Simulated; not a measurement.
## What a change does: single-point calculation on ZnS

System: ZnS (2 atoms in the cell).
Method of the first run: DFT PBEsol, scalar-relativistic, plane waves, PAW, no spin polarisation.

The structure was built on a prototype by a generator; it need not be a known phase. Text and figures count atoms from 1; the logs count them from 0 in places.

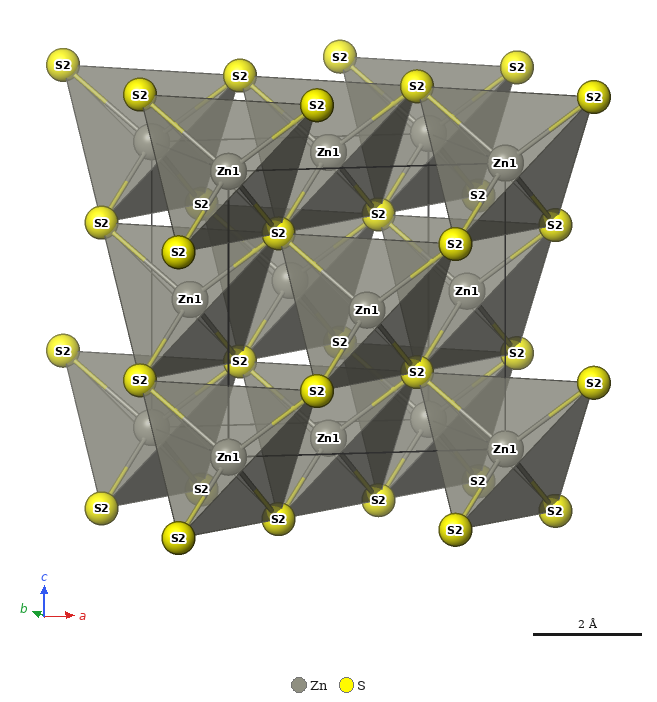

Fig. 1: The structure (polyhedral view of the cell 4 times as large as that of the calculation, set on its symmetry axes, seen slightly off an axis; polyhedra are completed across the faces of the cell; atoms are numbered from 1 in the order of the input).

**Input file, the first run**
```yaml
crystal:
  lattice:
    - [0.0, 2.6777701718, 2.6777701718]
    - [2.6777701718, 0.0, 2.6777701718]
    - [2.6777701718, 2.6777701718, 0.0]
  atoms:
    - { symbol: Zn, position: [0.0, 0.0, 0.0] }
    - { symbol: S, position: [0.25, 0.25, 0.25] }
basis:
  ecutwfc: 420
kpoints:
  mp_grid: { grid: [10, 10, 10] }
  band_path:
    path:
      - [0.0, 0.0, 0.0]
      - [-0.5, -0.5, 0.0]
      - [-0.375, -0.375, 0.25]
      - [-0.375, 0.0, 0.375]
      - [0.0, 0.0, 0.5]
      - [-0.5, -0.25, 0.25]
    npoints: 1
hamiltonian:
  xc: pbesol
scf:
  occupations: { method: gaussian, width: 0.02 }
  n_extra_bands: 4
output:
  forces: true
  stress: true
  eigenvalues: true
```

Command:
```bash
dft run input.yaml --threads 1 --pin off --max-ram 2560MiB --backend cpu --events-out ev --progress --plain --runs-dir out
```

Hardware: 1 thread of Intel Xeon (Sapphire Rapids), 64 GiB of memory available, shared host.

**Output, shortened to warnings, some set-up lines, iterations and results (the first run)**
```
Basis set: ecut = 420 eV, 749 PW (Γ), exchange–correlation on 54×54×54 points (8 copies of the dense FFT grid, shifted against one another)
Symmetry: 24 space group operations
k-points: 47 of 1000 (time reversal used)
Initial density: superposition of atomic densities (neutral atoms: chi_scale 0, normalization atom), corrected by the library's trained network
[...]
SCF iter   1: F=—  HF=-4167.444802 eV  |F-HF|=—  |Δ(HF+E_count)|=         —  Δρ=5.57e-3  dr2=1.38e-2  ethr=1.77e-3  ⟨swp⟩=5.9  Hψ=3716  notcnv=0
SCF iter   2: F=—  HF=-4167.440432 eV  |F-HF|=—  |Δ(HF+E_count)|=   4.37e-3  Δρ=9.00e-4  dr2=1.60e-4  ethr=7.68e-5  ⟨swp⟩=2.9  Hψ=1591  notcnv=0
SCF iter   3: F=—  HF=-4167.440465 eV  |F-HF|=—  |Δ(HF+E_count)|=   3.29e-5  Δρ=7.72e-4  dr2=1.23e-4  ethr=8.91e-7  ⟨swp⟩=2.0  Hψ=1001  notcnv=0
SCF iter   4: F=—  HF=-4167.440471 eV  |F-HF|=—  |Δ(HF+E_count)|=   6.33e-6  Δρ=2.45e-4  dr2=1.77e-5  ethr=6.85e-7  ⟨swp⟩=2.0  Hψ=981  notcnv=0
SCF iter   5: F=—  HF=-4167.440474 eV  |F-HF|=—  |Δ(HF+E_count)|=   3.25e-6  Δρ=3.46e-5  dr2=2.71e-7  ethr=9.85e-8  ⟨swp⟩=2.0  Hψ=987  notcnv=0
SCF iter   6: F=-4167.440475 eV  HF=-4167.440475 eV  |F-HF|=4.20e-9  |Δ(HF+E_count)|=   1.66e-7  Δρ=4.12e-6  dr2=3.35e-9  ethr=5.56e-10  ⟨swp⟩=5.5  Hψ=2967  notcnv=0
SCF 1 converged in 6 iterations: F = -4167.440475 eV  dr2 = 3.35e-9
NSCF: frozen V_eff on 6 k-points
SCF converged after 6 iterations
Free energy (F): -4167.440475 eV
Harris-Foulkes:  -4167.440475 eV  (|F-HF|=4.20e-9)
Internal energy: -4167.440475 eV  (E = F + TS)
E sigma→0 (E₀):  -4167.440475 eV
Fermi energy:    7.087384 eV
--- Per-component energies (eV) ---
  E_band       = 7.391084
  E_kinetic    = 238.653999
  E_local      = -2023.995041  (includes V_loc(G=0)·N_el)
  E_nonlocal   = 643.836008
  E_hartree    = 845.060979
  E_xc         = -232.143337
  E_vxc        = -140.353079  (∫ρ·V_xc dr)
  E_paw        = -2374.991509  (= ΣΔE_a)
  E_vpaw       = -400.872926  (= ΣTr[D̂ρ^β])
  E_aug_tail   = -0.000371  (compensation charges beyond the density's cutoff)
  E_ewald      = -1264.720508
  E_core_change = 0.859304  (= ΣΔE_core)
  E_smearing   = -0.000000  (= −TS)
  E_closure    = 0.000000  (closes the sum)
  Σ components = -4167.440475   (vs F -4167.440475, Δ=0.00e0)
--- Forces (eV/Å), atoms counted from 1 ---
  atom   1  Zn     0.00000000    -0.00000000    -0.00000000
  atom   2  S     -0.00000000     0.00000000     0.00000000
  max |Σ_I F_I| component: 3.70e-17 eV/Å
--- Stress (GPa, compression-positive) ---
        0.040846       0.000000      -0.000000
        0.000000       0.040846       0.000000
       -0.000000       0.000000       0.040846
  P = ⅓ Tr σ = 0.0408 GPa (0.408 kbar)
```

The input of the second run differs as follows (lines with − go, lines with + come):
```diff
-  ecutwfc: 420
+  ecutwfc: 500
-  xc: pbesol
+  xc: r2scan
```

What does this change do to the results?

The total energies belong to different methods, so their difference says nothing on which is more stable or more accurate. The gap on the mesh goes from 2.09 to 2.79 eV. The pressure goes from 0.04 to 1.53 GPa. The functional changes from PBEsol to r2SCAN. The number of SCF iterations is the same. The plane waves at Γ go from 749 to 941. On the same kind of shared host the second run took about 2 times as long.

**Output, shortened to warnings, some set-up lines, iterations and results (the second run)**
```
Basis set: ecut = 500 eV, 941 PW (Γ), exchange–correlation on 120×120×120 points (64 copies of the dense FFT grid, shifted against one another)
Symmetry: 24 space group operations
k-points: 47 of 1000 (time reversal used)
Initial density: superposition of atomic densities (neutral atoms: chi_scale 0, normalization atom), corrected by the library's trained network
[...]
SCF iter   1: F=—  HF=-4233.448327 eV  |F-HF|=—  |Δ(HF+E_count)|=         —  Δρ=1.57e-2  dr2=4.72e-2  dr2_τ=7.10e-3  ethr=1.77e-3  ⟨swp⟩=6.4  Hψ=3978  notcnv=0
SCF iter   2: F=—  HF=-4233.452079 eV  |F-HF|=—  |Δ(HF+E_count)|=   3.75e-3  Δρ=4.81e-3  dr2=8.68e-3  dr2_τ=3.59e-4  ethr=2.62e-4  ⟨swp⟩=2.4  Hψ=1583  notcnv=0
SCF iter   3: F=—  HF=-4233.446703 eV  |F-HF|=—  |Δ(HF+E_count)|=   5.38e-3  Δρ=2.93e-3  dr2=1.35e-3  dr2_τ=8.41e-6  ethr=4.82e-5  ⟨swp⟩=2.3  Hψ=1198  notcnv=0
SCF iter   4: F=—  HF=-4233.447046 eV  |F-HF|=—  |Δ(HF+E_count)|=   3.43e-4  Δρ=3.04e-4  dr2=5.50e-5  dr2_τ=2.99e-6  ethr=7.50e-6  ⟨swp⟩=3.0  Hψ=1566  notcnv=0
SCF iter   5: F=—  HF=-4233.447027 eV  |F-HF|=—  |Δ(HF+E_count)|=   1.91e-5  Δρ=1.39e-4  dr2=6.90e-6  dr2_τ=9.01e-8  ethr=3.05e-7  ⟨swp⟩=2.0  Hψ=724  notcnv=0
SCF iter   6: F=-4233.447026 eV  HF=-4233.447026 eV  |F-HF|=5.10e-9  |Δ(HF+E_count)|=   9.06e-7  Δρ=8.12e-6  dr2=1.83e-8  dr2_τ=2.07e-9  ethr=5.56e-10  ⟨swp⟩=4.2  Hψ=3033  …
SCF 1 converged in 6 iterations: F = -4233.447026 eV  dr2 = 1.83e-8
NSCF: frozen V_eff on 6 k-points
SCF converged after 6 iterations
Free energy (F): -4233.447026 eV
Harris-Foulkes:  -4233.447026 eV  (|F-HF|=5.10e-9)
Internal energy: -4233.447026 eV  (E = F + TS)
E sigma→0 (E₀):  -4233.447026 eV
Fermi energy:    7.262699 eV
--- Per-component energies (eV) ---
  E_band       = 2.178947
  E_kinetic    = 238.075349
  E_local      = -2028.883008  (includes V_loc(G=0)·N_el)
  E_nonlocal   = 646.418761
  E_hartree    = 851.703327
  E_xc         = -216.103896
  E_vxc        = -148.669855  (∫ρ·V_xc dr)
  E_paw        = -2459.644619  (= ΣΔE_a)
  E_vpaw       = -415.522779  (= ΣTr[D̂ρ^β])
  E_aug_tail   = -0.000048  (compensation charges beyond the density's cutoff)
  E_vtau       = 7.353940  (kinetic-family band-sum trace: ∫τ·v_τ [+ j·A + Jᵃ·Aᵃ] dr)
  E_ewald      = -1264.720508
  E_core_change = -0.292385  (= ΣΔE_core)
  E_smearing   = -0.000000  (= −TS)
  E_closure    = 0.000000  (closes the sum)
  Σ components = -4233.447026   (vs F -4233.447026, Δ=0.00e0)
--- Forces (eV/Å), atoms counted from 1 ---
  atom   1  Zn     0.00000000     0.00000000    -0.00000000
  atom   2  S     -0.00000000     0.00000000     0.00000000
  max |Σ_I F_I| component: 3.01e-17 eV/Å
--- Stress (GPa, compression-positive) ---
        1.534093       0.000000      -0.000000
       -0.000000       1.534093       0.000000
       -0.000000       0.000000       1.534093
  P = ⅓ Tr σ = 1.5341 GPa (15.341 kbar)
```

**The two runs side by side**

```csv
quantity,the first run,the second run
outcome,converged,converged
free energy per atom (eV),−2083.7202,−2116.7235
gap on the mesh (eV),2.09,2.79
pressure (GPa),0.04,1.53
largest force (eV/Å),0.000,0.000
SCF iterations,6,6
irreducible k-points,47,47
plane waves at Γ,749,941
wall time (shared host),2.2 s,4.5 s
```
